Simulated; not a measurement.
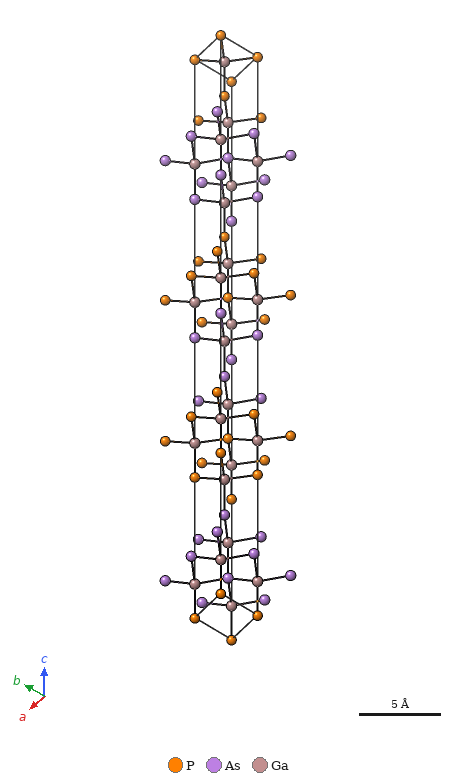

**Figure 1.** The structure (ball-and-stick view of the cell 3 times as large as that of the calculation, set on its symmetry axes, seen at an oblique angle; bonded neighbours outside the cell are drawn too). An atom can appear more than once, as a periodic image.

## Run report: Ga2AsP, band-structure calculation

Ga2AsP (R3m, 8 atoms in the cell), computed with DFT, r2SCAN, plane waves, PAW, no spin polarisation.

The structure was built on a prototype by a generator; it need not be a known phase. The geometry comes from this level: r2SCAN.

Output:
```
basis.fft_grid_basis auto: the FFT boxes are laid along the combinations [[1, 0, -1], [0, 1, -1], [0, 0, 1]] of the cell's own vectors, 3.931, 3.931 and 13.032 Å long. The dense box has 30×30×96 points. Along the cell's own vectors, as sized, it would have 96×96×96, 10.24 times as many. Of the 6 symmetry operations that the crystal satisfies within crystal.symmetry.tolerance (time reversal apart; of a slab, those that keep its plane) the dense box along the cell's own vectors carries 6, and the one as laid loses 4 of those. basis.fft_grid_basis: typed keeps the cell's own vectors: state it where this run's energies or levels are differenced outside the engine with another run's, or held beside a run that keeps those vectors.
scf.n_extra_bands = 6 over 46 filled bands (N_el = 92.0): the run solves 52 bands
Engine: dft, aarch64-unknown-linux-gnu
Pseudopotentials: kind: paw
Pseudopotential: P, paw, valence charge 5, recommended cutoff 500 eV (meta_gga), P.paw
Pseudopotential: As, paw, valence charge 15, recommended cutoff 500 eV (meta_gga), As.paw
Pseudopotential: Ga, paw, valence charge 13, recommended cutoff 500 eV (meta_gga), Ga.paw
Functional definition: r2SCAN
  parameter k0 = 0.174
  parameter k1 = 0.065
  parameter a1 = 4.9479
  exchange = r2scan_x(k0 = k0, k1 = k1, a1 = a1)
  correlation = r2scan_c
Crystal: 8 atoms, lattice volume = 171.775 Å³
Basis set: ecut = 500 eV, 4337 PW (Γ), FFT grids on a1−a3, a2−a3, a3, exchange–correlation on 120×120×384 points (64 copies of the dense FFT grid, shifted against one another)
Bands: 52, of which v1, the nominal top of the filled ones, is band 46 counted from 1 (45 counted from 0)
Symmetry: 6 space group operations
Space group: R3m (ITA 160), of the structure as read, at distance tolerance 5.6e-5 Å
k-points: 65 of 512 (time reversal used)
Non-local potential: P, projectors of the file, l = 0: 2, l = 1: 2, l = 2: 2
Non-local potential: As, projectors of the file, l = 0: 2, l = 1: 2, l = 2: 3, l = 3: 1
Non-local potential: Ga, projectors of the file, l = 0: 2, l = 1: 2, l = 2: 3, l = 3: 1
PAW form: soft (Blöchl's): semilocal exchange-correlation on the pseudo side does not see the compensation charge
PAW frozen core: P, regenerated for the run's functional (the file was generated under x = pbe(κ = 0.804, μ = 0.2195149727645171), c = pbe(β = 0.06672455060314922))
PAW frozen core: As, regenerated for the run's functional (the file was generated under x = pbe(κ = 0.804, μ = 0.2195149727645171), c = pbe(β = 0.06672455060314922))
PAW frozen core: Ga, regenerated for the run's functional (the file was generated under x = pbe(κ = 0.804, μ = 0.2195149727645171), c = pbe(β = 0.06672455060314922))
PAW one-centre angular grid: P, 302 points (default); XC on 160 Gauss nodes
PAW one-centre angular grid: As, 590 points (default); XC on 160 Gauss nodes
PAW one-centre angular grid: Ga, 590 points (default); XC on 160 Gauss nodes
Initial density: superposition of atomic densities (neutral atoms: chi_scale 0, normalization atom), corrected by the library's trained network
Initial wavefunctions: pseudopotential atomic-orbital guess
Functional: x = r2scan, c = r2scan; τ floored in thin density (d = 2e-4 eV/Å³)
SCF iter   1: F=—  HF=-26412.372928 eV  |F-HF|=—  |Δ(HF+E_count)|=         —  Δρ=8.40e-3  dr2=8.06e-2  dr2_τ=2.25e-2  ethr=1.77e-3  ⟨swp⟩=5.2  Hψ=11341  notcnv=0  defer=158
preconditioner: auto → Resta (q_TF=auto, 2.459 Å⁻¹)  ε∞=3.8  [insulator: Δε(μ)=1.481 eV  Ē_g=14.255 eV  n_scr=46 (ndim 8)  ℏωp=24.0 eV  f_vac=0.043  ε∞_Penn≈3.8]
SCF iter   2: F=—  HF=-26412.403607 eV  |F-HF|=—  |Δ(HF+E_count)|=   3.07e-2  Δρ=2.03e-3  dr2=5.02e-3  dr2_τ=3.18e-4  ethr=8.76e-5  ⟨swp⟩=3.0  Hψ=7291  notcnv=0  defer=260
SCF iter   3: F=—  HF=-26412.402063 eV  |F-HF|=—  |Δ(HF+E_count)|=   1.54e-3  Δρ=1.86e-3  dr2=2.76e-3  dr2_τ=3.25e-5  ethr=5.45e-6  ⟨swp⟩=2.0  Hψ=5750  notcnv=0  defer=260
SCF iter   4: F=—  HF=-26412.402393 eV  |F-HF|=—  |Δ(HF+E_count)|=   3.31e-4  Δρ=3.18e-4  dr2=2.56e-4  dr2_τ=3.67e-6  ethr=3.00e-6  ⟨swp⟩=2.0  Hψ=4190  notcnv=0  defer=260
SCF iter   5: F=—  HF=-26412.402379 eV  |F-HF|=—  |Δ(HF+E_count)|=   1.40e-5  Δρ=9.78e-5  dr2=1.86e-5  dr2_τ=6.37e-7  ethr=2.78e-7  ⟨swp⟩=2.0  Hψ=6271  notcnv=0  defer=260
SCF iter   6: F=—  HF=-26412.402321 eV  |F-HF|=—  |Δ(HF+E_count)|=   5.77e-5  Δρ=3.94e-5  dr2=4.10e-6  dr2_τ=1.08e-7  ethr=2.02e-8  ⟨swp⟩=2.3  Hψ=6319  notcnv=0  defer=259
SCF iter   7: F=—  HF=-26412.402323 eV  |F-HF|=—  |Δ(HF+E_count)|=   1.83e-6  Δρ=9.39e-6  dr2=2.25e-7  dr2_τ=3.57e-9  ethr=4.45e-9  ⟨swp⟩=2.0  Hψ=6020  notcnv=0  defer=259
SCF iter   8: F=-26412.402323 eV  HF=-26412.402323 eV  |F-HF|=4.26e-8  |Δ(HF+E_count)|=   1.46e-8  Δρ=4.94e-6  dr2=3.81e-8  dr2_τ=1.32e-9  ethr=1.09e-10  ⟨swp⟩=13.7  Hψ=17044  notcnv=0
SCF 1 converged in 8 iterations: F = -26412.402323 eV  dr2 = 3.81e-8
  greatest PAW one-centre occupation: 0.999 electrons in one spin orbital (limit 2), on the As atom at site 2 (counted from 0), in its partial waves of l = 2
```

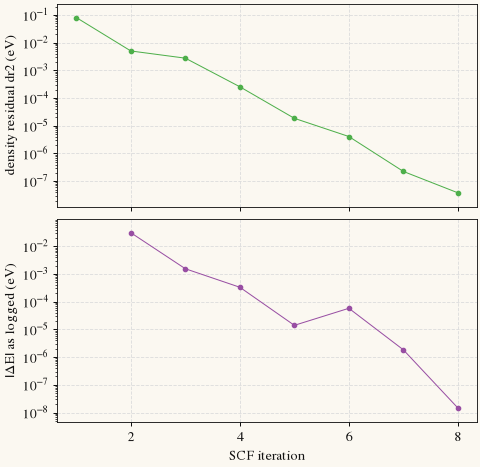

**Figure 2.** Convergence of the self-consistent field: density residual dr2 and size of the energy change against the SCF iteration. The residual falls at every step.

```
NSCF: frozen V_eff on 8 k-points
SCF converged after 8 iterations
Free energy (F): -26412.402323 eV
Harris-Foulkes:  -26412.402323 eV  (|F-HF|=4.26e-8)
Internal energy: -26412.402323 eV  (E = F + TS)
E sigma→0 (E₀):  -26412.402323 eV
Fermi energy:    7.530547 eV
--- Per-component energies (eV) ---
  E_band       = -804.354058
  E_kinetic    = 807.565644
  E_local      = -13619.682784  (includes V_loc(G=0)·N_el)
  E_nonlocal   = 434.995954
  E_hartree    = 6680.205548
  E_xc         = -514.969063
  E_vxc        = -537.177301  (∫ρ·V_xc dr)
  E_paw        = -12863.760880  (= ΣΔE_a)
  E_vpaw       = -1277.509380  (= ΣTr[D̂ρ^β])
  E_aug_tail   = -0.000176  (compensation charges beyond the density's cutoff)
  E_vtau       = 27.040762  (kinetic-family band-sum trace: ∫τ·v_τ [+ j·A + Jᵃ·Aᵃ] dr)
  E_ewald      = -7331.047787
  E_core_change = -5.708779  (= ΣΔE_core)
  E_smearing   = -0.000000  (= −TS)
  E_closure    = 0.000000  (closes the sum)
  Σ components = -26412.402323   (vs F -26412.402323, Δ=0.00e0)
--- Forces (eV/Å), atoms counted from 1 ---
  atom   1  P      0.00000000     0.00000000    -0.00062025
  atom   2  P      0.00000000     0.00000000     0.00046100
  atom   3  As     0.00000000     0.00000000    -0.00096558
  atom   4  As     0.00000000     0.00000000    -0.00135864
  atom   5  Ga    -0.00000000    -0.00000000     0.00014729
  atom   6  Ga    -0.00000000    -0.00000000    -0.00138049
  atom   7  Ga    -0.00000000    -0.00000000     0.00020919
  atom   8  Ga    -0.00000000    -0.00000000     0.00352368
  max |Σ_I F_I| component: 1.62e-5 eV/Å
--- Stress (GPa, compression-positive) ---
       -0.047503       0.000000       0.000000
        0.000000      -0.047503      -0.000000
        0.000000      -0.000000       0.065281
  P = ⅓ Tr σ = -0.0099 GPa (-0.099 kbar)
--- Band table (eV; the first three rows and the last of 65) ---
  k-point 0: bands = ["-28.1832", "-28.1799", "-28.1799", "-28.1682", "-28.1672", "-28.1672", "-28.1638", "-28.1638", "-28.1511", "-28.1511", "-7.8493", "-7.7997", "-7.7736", "-7.7736", "-7.7435", "-7.7435", "-7.7003", "-7.6894", "-7.6894", "-7.6577", "-7.6577", "-7.6515", "-7.6291", "-7.6291", "-7.6047", "-7.6047", "-7.5448", "-7.5448", "-7.5182", "-7.5182", "-5.6925", "-4.9334", "-4.8993", "-3.6572", "0.5940", "3.3341", "3.3415", "6.0776", "6.0776", "6.5969", "6.5969", "6.8716", "6.8716", "7.3915", "7.5305", "7.5305", "8.9833", "9.0346", "9.5771", "9.6905", "11.4579", "11.4579"]
  k-point 1: bands = ["-28.1831", "-28.1800", "-28.1798", "-28.1680", "-28.1673", "-28.1671", "-28.1639", "-28.1637", "-28.1512", "-28.1510", "-7.8521", "-7.8036", "-7.7798", "-7.7689", "-7.7446", "-7.7382", "-7.7039", "-7.6912", "-7.6886", "-7.6622", "-7.6569", "-7.6545", "-7.6281", "-7.6245", "-7.6038", "-7.5995", "-7.5477", "-7.5444", "-7.5207", "-7.5178", "-5.5108", "-4.8092", "-4.6933", "-3.5232", "0.6863", "3.0725", "3.4158", "5.0444", "5.4176", "5.7809", "5.8344", "6.1933", "6.1977", "6.7757", "7.1955", "7.2315", "9.8352", "9.9053", "10.4373", "10.6151", "11.5481", "11.6455"]
  k-point 2: bands = ["-28.1827", "-28.1801", "-28.1794", "-28.1677", "-28.1673", "-28.1667", "-28.1640", "-28.1634", "-28.1512", "-28.1505", "-7.8628", "-7.8152", "-7.7958", "-7.7585", "-7.7389", "-7.7260", "-7.7160", "-7.6973", "-7.6856", "-7.6733", "-7.6666", "-7.6542", "-7.6173", "-7.6140", "-7.5976", "-7.5876", "-7.5543", "-7.5424", "-7.5259", "-7.5161", "-4.9969", "-4.3794", "-4.2007", "-3.1698", "0.8069", "2.2068", "2.8647", "3.6746", "3.8023", "4.5174", "5.2163", "5.3690", "5.5815", "6.3522", "6.6558", "6.6804", "9.6699", "9.9848", "10.1603", "10.7633", "11.1275", "11.9888"]
  k-point 64: bands = ["-28.1832", "-28.1799", "-28.1799", "-28.1682", "-28.1672", "-28.1672", "-28.1638", "-28.1638", "-28.1511", "-28.1511", "-7.8489", "-7.8006", "-7.7736", "-7.7736", "-7.7435", "-7.7435", "-7.6982", "-7.6894", "-7.6894", "-7.6578", "-7.6578", "-7.6532", "-7.6289", "-7.6289", "-7.6047", "-7.6047", "-7.5448", "-7.5448", "-7.5182", "-7.5182", "-5.5447", "-5.4238", "-4.2701", "-3.9906", "1.3747", "1.4983", "5.5393", "5.7575", "6.1001", "6.1001", "6.4787", "6.4787", "7.0628", "7.0628", "7.4231", "7.4231", "9.0186", "9.3550", "9.7335", "9.9552", "11.6794", "11.6794"]
```

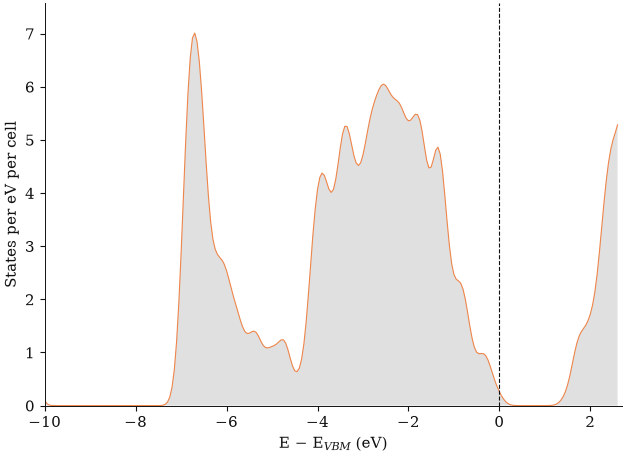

**Figure 3.** Density of states (the curve is built from the levels of the k mesh with Gaussians 0.3 eV wide, which also blur the band edges), with energies from the valence-band top. There is a gap of 1.45 eV on the k-point mesh. Small ripples come from the finite k-point mesh.

This output came from the following input.

The input:
```yaml
crystal:
  lattice:
    - [1.9657191453, 1.1349084777, 12.832960598]
    - [-1.9657191453, 1.1349084777, 12.832960598]
    - [0.0, -2.2698169554, 12.832960598]
  atoms:
    - { symbol: P, position: [0.0011311068, 0.0011311068, 0.0011311068] }
    - { symbol: P, position: [0.7489261682, 0.7489261682, 0.7489261682] }
    - { symbol: As, position: [0.4988528919, 0.4988528919, 0.4988528919] }
    - { symbol: As, position: [0.2510575426, 0.2510575426, 0.2510575426] }
    - { symbol: Ga, position: [0.6874755047, 0.6874755047, 0.6874755047] }
    - { symbol: Ga, position: [0.4351848427, 0.4351848427, 0.4351848427] }
    - { symbol: Ga, position: [0.1875436202, 0.1875436202, 0.1875436202] }
    - { symbol: Ga, position: [0.939828323, 0.939828323, 0.939828323] }
kpoints:
  mp_grid: { grid: [8, 8, 8] }
  band_path:
    path:
      - [0.0, 0.0, 0.0]
      - [-0.5, -0.5, -0.5]
      - [-0.5, -0.1718807348, -0.8281192652]
      - [-0.1718807348, 0.1718807348, -0.5]
      - [0.0, 0.0, -0.5]
      - [0.0, 0.3359403674, -0.3359403674]
      - [-0.3359403674, 0.0, -0.6640596326]
      - [-0.5, 0.0, -0.5]
    npoints: 1
hamiltonian:
  xc: r2scan
scf:
  occupations: { method: fixed }
  n_extra_bands: 6
output:
  forces: true
  stress: true
  eigenvalues: true
```

Launched with:
```bash
dft run input.yaml --threads 4 --pin off --max-ram 6451MiB --backend cpu --events-out ev --progress --plain --runs-dir out
```

Summary:

- outcome: converged
- space group (tolerance 0.01 Å): R3m (160)
- electrons treated: 92
- free energy: −26412.4023 eV
- Fermi energy: 7.531 eV
- gap on the k-point mesh: 1.45 eV
- pressure: −0.01 GPa
- largest force (length of the vector): 0.004 eV/Å
- hardware: 4 threads of Arm Neoverse V1, 24 GiB of memory available, shared host
- wall time: 36 s (CPU time 2.4 min)
- peak memory: 1.1 GiB
